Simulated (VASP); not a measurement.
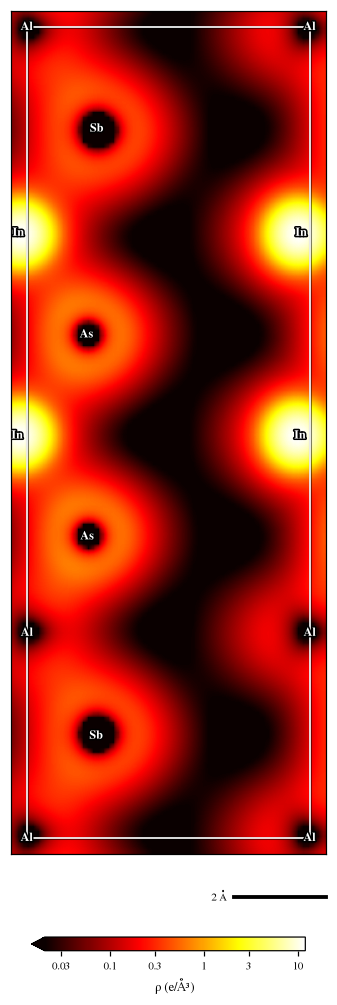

*AlInSbAs (interface cell). Valence electron density on the (100) plane of the calculation cell.*

These are results of Kohn-Sham DFT of a periodic cell, PBE, VASP PAW PBE potentials, recommended (VASP 6.6.1), not measurements.

Core electrons are frozen (PAW), and the valence fields are smoothed inside the atomic spheres.

Question: Interpret the plot.

Answer:
- The plane passes through Al, Sb, In and As nuclei.
- Al–As (2.47 Å): ρ is about 0.46 e/Å³ halfway.
- In–As (2.68 Å): ρ is about 0.38 e/Å³ halfway.
- Al–Sb (2.69 Å): ρ at the midpoint is about 0.38 e/Å³.
- In–Sb (2.85 Å): ρ at the midpoint is about 0.33 e/Å³.
- Between the atoms the lowest density in this plane is 0.01 e/Å³.

Timing: the VASP run behind this (16 atoms in its input) needed 1.7 min of wall time on 8 MPI ranks of Intel Xeon 6975P-C (Granite Rapids). Launch command: `mpirun -np 8 vasp_std > vasp.out`. The host was shared with other jobs.
